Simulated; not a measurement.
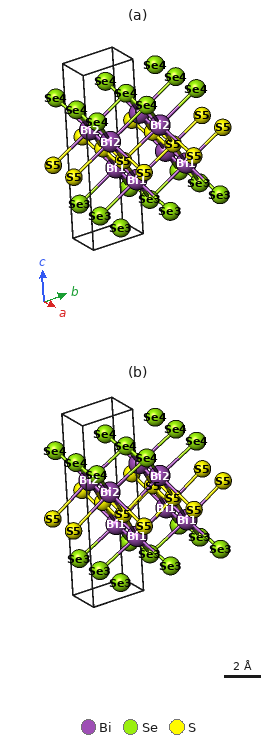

The structure of a crystal of Bi2Se2S (a generated structure, set up in R-3m) before (top) and after (bottom) a relaxation, at one scale.

A ball-and-stick model of the cell of the calculation, repeated 2 × 2 × 1 with one cell outlined, seen slightly off an axis.

The start is a swapped structure.

Level of theory: DFT, PAW plane waves, r2SCAN.

Input file:
```yaml
crystal:
  lattice:
    - [4.091691, 0.0, 0.0]
    - [-2.045845, 3.543513, 0.0]
    - [-2.045845, 1.181171, 9.555426]
  atoms:
    - { symbol: Bi, position: [0.10902, 0.89098, 0.32706] }
    - { symbol: Bi, position: [0.89098, 0.10902, 0.67294] }
    - { symbol: Se, position: [0.71648, 0.28352, 0.14944] }
    - { symbol: Se, position: [0.28352, 0.71648, 0.85056] }
    - { symbol: S, position: [0.5, 0.5, 0.5] }
  symmetry: { tolerance: 0.0003 }
kpoints:
  mp_grid: { grid: [6, 6, 6], shift: [0, 0, 0] }
magnetization:
  spin_polarized: false
scf:
  occupations: { method: fermi_dirac, width: 0.0199 }
  lower_state_search: "off"
hamiltonian:
  pseudopotentials: { kind: paw }
  xc: r2scan
basis:
  ecutwfc: 500
  fft_grid_basis: typed
relax:
  max_steps: 40
  cell: { p_target: 0.0 }
output:
  forces: true
  stress: true
  eigenvalues: true
  bader: true
  populations: true
  elf: true
  write_potential: true
  volumetric_format: npy
  dos:
    e_range: [-12, 8]
    de: 0.05
    projected: { site_lists: { Bi: [Bi], S: [S], Se: [Se] } }
checkpoint:
  read: saved_state
```

Launched with:
```bash
dft run input.yaml --threads 2 --pin off --max-ram 2560MiB --backend cpu --events-out ev --progress --plain --runs-dir out
```

### Describe what moved and what it gained.

The largest moves relative to the cell, 0.11 Å, are those of Bi1 and Bi2. Bi2 goes along [1 −1 3]. By element the largest moves are Bi 0.11 Å, Se 0.08 Å. S stays in place. The volume changes by +5.2 %, with a = b 4.092 → 4.113 Å (+0.5 %), c 9.843 → 10.226 Å (+3.9 %), α 78.0° → 78.4°, β 102.0° → 101.6°. Near-neighbour distances that change, for instance: Bi1–S5 2.883 → 2.998 Å, Bi1–Se3 2.909 → 2.849 Å. Bond angles that change, for instance: Bi1–S5–Bi1 90.4° → 86.6°, Bi1–S5–Bi2 89.6° → 93.4°, S5–Bi1–S5 90.4° → 86.6°. The space group stays R-3m (No. 166). After 5 accepted moves (6 points after the start) the energy has fallen by 52.5 meV per atom. The largest force component goes from 1.6 to 0.0015 eV/Å. The pressure goes from 1.30 to 0.01 GPa. The SCF was repeated once at an unchanged geometry on a basis and grid sized afresh for the cell, which shifted the energy by 0.2 meV per atom at most. The run took 4.4 min on 2 threads of Arm Neoverse N1, with other jobs on the host, peak memory 0.84 GiB.
